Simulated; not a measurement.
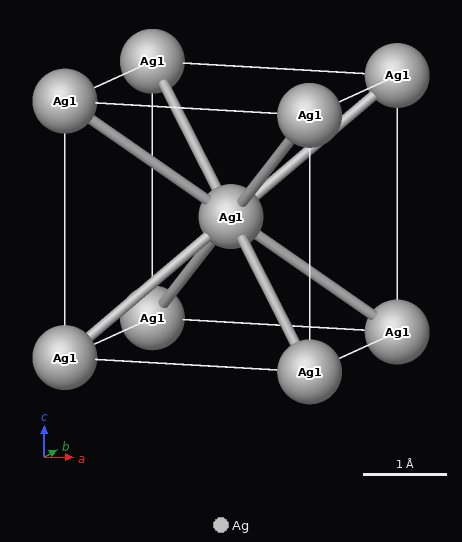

Fig. 1: The input geometry of run A (ball-and-stick view of the cell 2 times as large as that of the calculation, set on its symmetry axes, seen slightly off an axis; atoms are numbered from 1 in the order of the input). Near neighbours in the crystal (not all of them lie inside the picture): Ag has 8 Ag at 2.72 Å.

## What a change does: single-point calculation on Ag

System: Ag (Im-3m, 1 atom in the cell).
Method of run A: DFT, PBEsol, plane waves (420 eV) with PAW, scalar-relativistic, no spin polarisation.

Text and figures count atoms from 1; the logs count them from 0 in places.

The input, run A:
```yaml
crystal:
  lattice:
    - [-1.5686282078, 1.5686282078, 1.5686282078]
    - [1.5686282078, -1.5686282078, 1.5686282078]
    - [1.5686282078, 1.5686282078, -1.5686282078]
  atoms:
    - { symbol: Ag, position: [0.0, 0.0, 0.0] }
hamiltonian:
  xc: pbesol
  pseudopotentials:
    kind: paw
    paw:
      Ag: "pseudopotentials/Ag.paw"
basis:
  ecutwfc: 420
  fft_grid_basis: typed
kpoints:
  mp_grid: { grid: [15, 15, 15], shift: [0, 0, 0] }
magnetization:
  spin_polarized: false
scf:
  occupations: { method: fermi_dirac, width: 0.1 }
  lower_state_search: "off"
output:
  stress: true
  write_density: true
  write_potential: true
  elf: true
  volumetric_format: npy
```

Hardware: 2 threads of an Arm (aarch64) CPU, shared host.

Output, shortened to warnings, some set-up lines, iterations and results (run A):
```
Warning: [file] the record states the generating functional pbe (its physics header spells it `PBE`), which answers neither for hamiltonian.xc's functional nor for the pbesol family's — results may be inconsistent (PPs are generated against a specific XC)
Basis set: ecut = 420 eV, 321 PW (Γ)
Symmetry: 48 space group operations
k-points: 120 of 3375
Initial density: superposition of atomic densities (neutral atoms: chi_scale 0, normalization atom), corrected by the library's trained network
[...]
SCF iter   1: F=—  HF=-7522.178615 eV  |F-HF|=—  |Δ(HF+E_count)|=         —  Δρ=1.09e-2  dr2=1.64e-2  ethr=1.77e-3  ⟨swp⟩=4.6  Hψ=8385  notcnv=0
SCF iter   2: F=—  HF=-7522.174101 eV  |F-HF|=—  |Δ(HF+E_count)|=   4.51e-3  Δρ=4.86e-3  dr2=2.37e-3  ethr=8.63e-5  ⟨swp⟩=2.8  Hψ=4135  notcnv=0  defer=18
SCF iter   3: F=—  HF=-7522.173324 eV  |F-HF|=—  |Δ(HF+E_count)|=   7.77e-4  Δρ=9.87e-4  dr2=3.86e-5  ethr=1.25e-5  ⟨swp⟩=2.1  Hψ=2321  notcnv=0  defer=18
SCF iter   4: F=—  HF=-7522.173318 eV  |F-HF|=—  |Δ(HF+E_count)|=   5.67e-6  Δρ=8.59e-5  dr2=9.54e-7  ethr=2.03e-7  ⟨swp⟩=2.0  Hψ=2049  notcnv=0  defer=18
SCF iter   5: F=-7522.173318 eV  HF=-7522.173318 eV  |F-HF|=3.09e-9  |Δ(HF+E_count)|=   2.06e-7  Δρ=7.57e-6  dr2=1.94e-9  ethr=5.02e-9  ⟨swp⟩=2.1  Hψ=2290  notcnv=0  defer=18
SCF iter   6: F=-7522.173318 eV  HF=-7522.173318 eV  |F-HF|=8.19e-12  |Δ(HF+E_count)|=   3.59e-9  Δρ=4.05e-7  dr2=8.78e-12  ethr=1.02e-11  ⟨swp⟩=4.3  Hψ=7783  notcnv=0
SCF 1 converged in 6 iterations: F = -7522.173318 eV  dr2 = 8.78e-12
SCF converged after 6 iterations
Free energy (F): -7522.173318 eV
Harris-Foulkes:  -7522.173318 eV  (|F-HF|=8.19e-12)
Internal energy: -7522.164610 eV  (E = F + TS)
E sigma→0 (E₀):  -7522.168964 eV
Entropy (-TS):   -0.008708 eV (-8.708 meV/atom)
Fermi energy:    19.546826 eV
--- Per-component energies (eV) ---
  E_band       = -197.323932
  E_kinetic    = 528.936438
  E_local      = -2037.274323  (includes V_loc(G=0)·N_el)
  E_nonlocal   = 82.171290
  E_hartree    = 937.618669
  E_xc         = -184.629944
  E_vxc        = -235.644878  (∫ρ·V_xc dr)
  E_paw        = -3834.298732  (= ΣΔE_a)
  E_vpaw       = -410.750030  (= ΣTr[D̂ρ^β])
  E_aug_tail   = 0.000286  (compensation charges beyond the density's cutoff)
  E_ewald      = -3015.011032
  E_core_change = 0.322739  (= ΣΔE_core)
  E_smearing   = -0.008708  (= −TS)
  E_closure    = -0.000000  (closes the sum)
  Σ components = -7522.173318   (vs F -7522.173318, Δ=0.00e0)
--- Stress (GPa, compression-positive) ---
       12.081872      -0.000000       0.000000
       -0.000000      12.081872       0.000000
        0.000000       0.000000      12.081872
  P = ⅓ Tr σ = 12.0819 GPa (120.819 kbar)
```

The input of run B differs as follows (lines with − go, lines with + come):
```diff
-    - [-1.5686282078, 1.5686282078, 1.5686282078]
-    - [1.5686282078, -1.5686282078, 1.5686282078]
-    - [1.5686282078, 1.5686282078, -1.5686282078]
+    - [-1.5910402102, 1.5910402102, 1.5910402102]
+    - [1.5910402102, -1.5910402102, 1.5910402102]
+    - [1.5910402102, 1.5910402102, -1.5910402102]
```

How does run B compare with run A?

With the same functional and potentials, run B lies 35.5 meV per atom lower. The pressure goes from 12.08 to 5.19 GPa. The volume per atom goes from 15.44 to 16.11 Å³. The cell is scaled evenly with the atoms at fixed fractional positions, so −ΔP/Δ ln V estimates the bulk modulus midway between the two volumes: about 160 GPa. The number of SCF iterations is the same.

Output, shortened to warnings, some set-up lines, iterations and results (run B):
```
Warning: [file] the record states the generating functional pbe (its physics header spells it `PBE`), which answers neither for hamiltonian.xc's functional nor for the pbesol family's — results may be inconsistent (PPs are generated against a specific XC)
Basis set: ecut = 420 eV, 321 PW (Γ)
Symmetry: 48 space group operations
k-points: 120 of 3375
Initial density: superposition of atomic densities (neutral atoms: chi_scale 0, normalization atom), corrected by the library's trained network
[...]
SCF iter   1: F=—  HF=-7522.214046 eV  |F-HF|=—  |Δ(HF+E_count)|=         —  Δρ=1.07e-2  dr2=1.66e-2  ethr=1.77e-3  ⟨swp⟩=4.6  Hψ=8313  notcnv=0
SCF iter   2: F=—  HF=-7522.209266 eV  |F-HF|=—  |Δ(HF+E_count)|=   4.78e-3  Δρ=3.03e-3  dr2=1.37e-3  ethr=8.73e-5  ⟨swp⟩=1.5  Hψ=2862  notcnv=0
SCF iter   3: F=—  HF=-7522.208879 eV  |F-HF|=—  |Δ(HF+E_count)|=   3.87e-4  Δρ=1.08e-3  dr2=8.75e-5  ethr=7.20e-6  ⟨swp⟩=2.3  Hψ=2308  notcnv=0  defer=2
SCF iter   4: F=—  HF=-7522.208864 eV  |F-HF|=—  |Δ(HF+E_count)|=   1.56e-5  Δρ=1.22e-4  dr2=1.16e-6  ethr=4.61e-7  ⟨swp⟩=2.1  Hψ=2744  notcnv=0  defer=2
SCF iter   5: F=-7522.208864 eV  HF=-7522.208864 eV  |F-HF|=1.44e-8  |Δ(HF+E_count)|=   1.92e-7  Δρ=2.22e-5  dr2=4.47e-8  ethr=6.11e-9  ⟨swp⟩=1.0  Hψ=1656  notcnv=0  defer=2
SCF iter   6: F=-7522.208864 eV  HF=-7522.208864 eV  |F-HF|=3.35e-10  |Δ(HF+E_count)|=   1.92e-8  Δρ=3.73e-6  dr2=1.35e-9  ethr=2.35e-10  ⟨swp⟩=5.0  Hψ=8156  notcnv=0
SCF 1 converged in 6 iterations: F = -7522.208864 eV  dr2 = 1.35e-9
SCF converged after 6 iterations
Free energy (F): -7522.208864 eV
Harris-Foulkes:  -7522.208864 eV  (|F-HF|=3.35e-10)
Internal energy: -7522.199817 eV  (E = F + TS)
E sigma→0 (E₀):  -7522.204340 eV
Entropy (-TS):   -0.009047 eV (-9.047 meV/atom)
Fermi energy:    18.492252 eV
--- Per-component energies (eV) ---
  E_band       = -214.664073
  E_kinetic    = 528.135065
  E_local      = -2104.565014  (includes V_loc(G=0)·N_el)
  E_nonlocal   = 82.319307
  E_hartree    = 962.703355
  E_xc         = -184.190419
  E_vxc        = -235.052674  (∫ρ·V_xc dr)
  E_paw        = -3834.384706  (= ΣΔE_a)
  E_vpaw       = -410.909402  (= ΣTr[D̂ρ^β])
  E_aug_tail   = 0.000287  (compensation charges beyond the density's cutoff)
  E_ewald      = -2972.540431
  E_core_change = 0.322739  (= ΣΔE_core)
  E_smearing   = -0.009047  (= −TS)
  E_closure    = 0.000000  (closes the sum)
  Σ components = -7522.208864   (vs F -7522.208864, Δ=0.00e0)
--- Stress (GPa, compression-positive) ---
        5.188988       0.000000       0.000000
       -0.000000       5.188988      -0.000000
       -0.000000      -0.000000       5.188988
  P = ⅓ Tr σ = 5.1890 GPa (51.890 kbar)
```

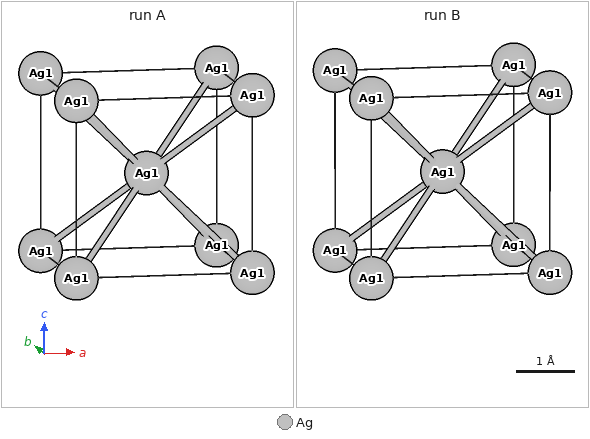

Fig. 2: The two input geometries at one scale (ball-and-stick view of the cell 2 times as large as that of the calculation, set on its symmetry axes, seen slightly off an axis). The atoms keep their places relative to the cell (all moves are under 0.005 Å). The drawn cell changes as follows: a = b = c 3.137 → 3.182 Å (+1.4 %); the volume changes by +4.3 %. Among the contacts that change: Ag1–Ag1 2.717 → 2.756 Å.

The two runs side by side:

| quantity | run A | run B |
| --- | --- | --- |
| outcome | converged | converged |
| free energy per atom (eV) | −7522.1733 | −7522.2089 |
| energy per atom, smearing taken to zero (eV) | −7522.1690 | −7522.2043 |
| pressure (GPa) | 12.08 | 5.19 |
| volume per atom (Å³) | 15.44 | 16.11 |
| SCF iterations | 6 | 6 |
| irreducible k-points | 120 | 120 |
| plane waves at Γ | 321 | 321 |
| wall time (shared host) | 1 s | 1 s |

For both runs: Warnings: the PAW datasets were made with another functional. For run A: The cell is under a pressure of 12.1 GPa at this level, so it is not at its volume of zero pressure. For run B: The cell is under a pressure of 5.2 GPa at this level, so it is not at its volume of zero pressure.
